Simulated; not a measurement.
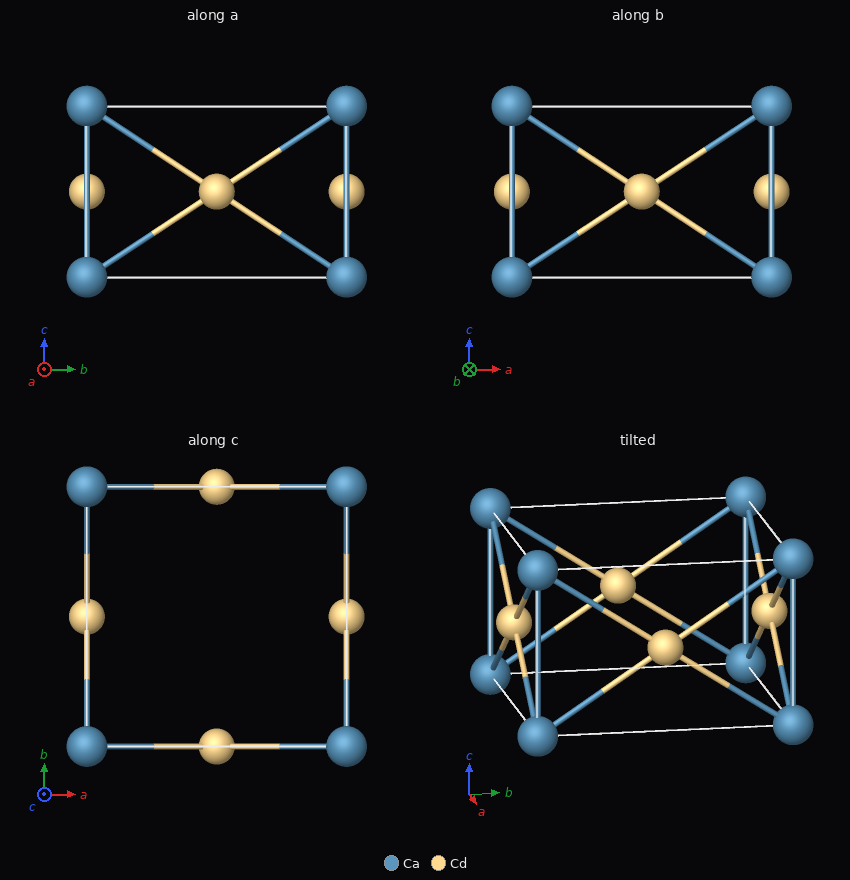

Shown here is a ball-and-stick view of the crystal, taken along the a axis, along the b axis, along the c axis and slightly off an axis. The edges of the conventional unit cell are marked.

Lattice parameters: a = 4.782 Å, b = 4.782 Å, c = 3.150 Å, α = 90.00°, β = 90.00°, γ = 90.00°.

Question: Convert the drawing into a table of Wyckoff sites.

Answer: Space group P4/mmm (No. 123).
```tsv
atom	site	x	y	z
Ca	1a	0.0000	0.0000	0.0000
Cd	2e	0.0000	0.5000	0.5000
```

Note that this is a generated cell, made by putting these elements into a known structure type (the compound may or may not exist in this form), and that it hasn't been relaxed. A calculation with the program used it as input.

At this level of theory the cell isn't at rest (compressed, at 17 GPa), so its distances can differ from those at equilibrium, the more so the softer the solid.

Run time: the run behind this (3 atoms in its input) needed 18 s (wall time) on one thread (processor not recorded). The program was a development build.
